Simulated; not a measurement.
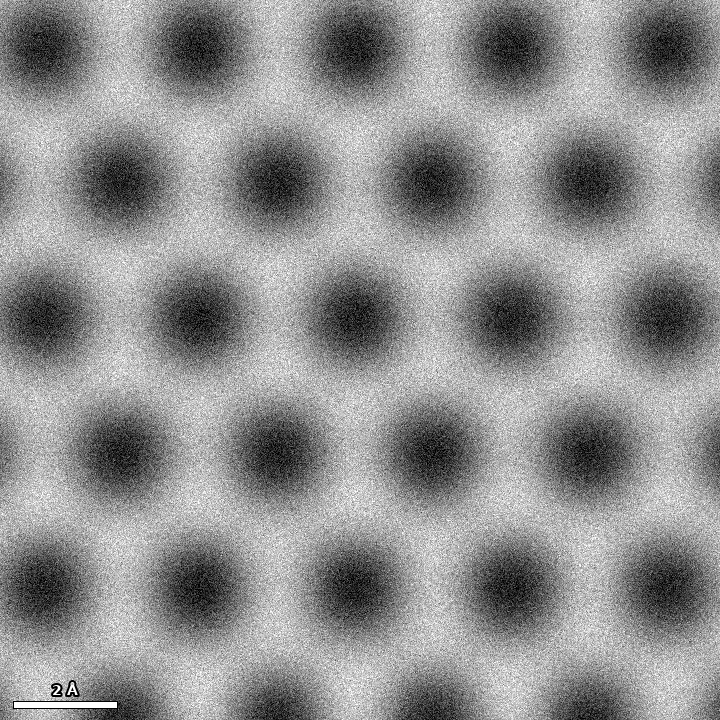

HRTEM-like image of ThSb (F-43m, No. 216). Simulated in the weak-phase-object approximation with neutral-atom potentials: 200 kV, Cs = 1.00 mm, defocus −601 Å (negative is underfocus), defocus spread 20 Å, aperture 0.43 1/Å. Shot noise was added. Atomic positions: the input geometry of a calculation; the starting structure was generated, so it need not be a known form of this composition.

```
Th Sb
1.0
     7.44819    0.00000    0.00000
     0.00000    7.44819    0.00000
     0.00000    0.00000    7.44819
Th Sb
4 4
Direct
  0.00000 0.00000 0.00000
  0.00000 0.50000 0.50000
  0.50000 0.00000 0.50000
  0.50000 0.50000 0.00000
  0.25000 0.25000 0.75000
  0.25000 0.75000 0.25000
  0.75000 0.25000 0.25000
  0.75000 0.75000 0.75000
```

Question: Which beam direction gives this image, [210], [001], [111] or [211]? (Directions equivalent by symmetry count as one.)

Answer: [111]. The projected cells are 1.67 × 3.72 Å, 90° for [210]; 3.72 × 3.72 Å, 90° for [001]; 3.04 × 3.04 Å, 120° for [111]; 2.63 × 4.30 Å, 90° for [211], and the image repeats as the [111] one does.

The PBE single point behind this (2 atoms in its input) took 0.7 s (wall time) on 2 threads (processor not recorded). Launch command: `dft run input.yaml --threads 2 --pin off --max-ram 3072MiB --backend cpu --events-out ev --progress --plain --runs-dir out`. The program was a development build.
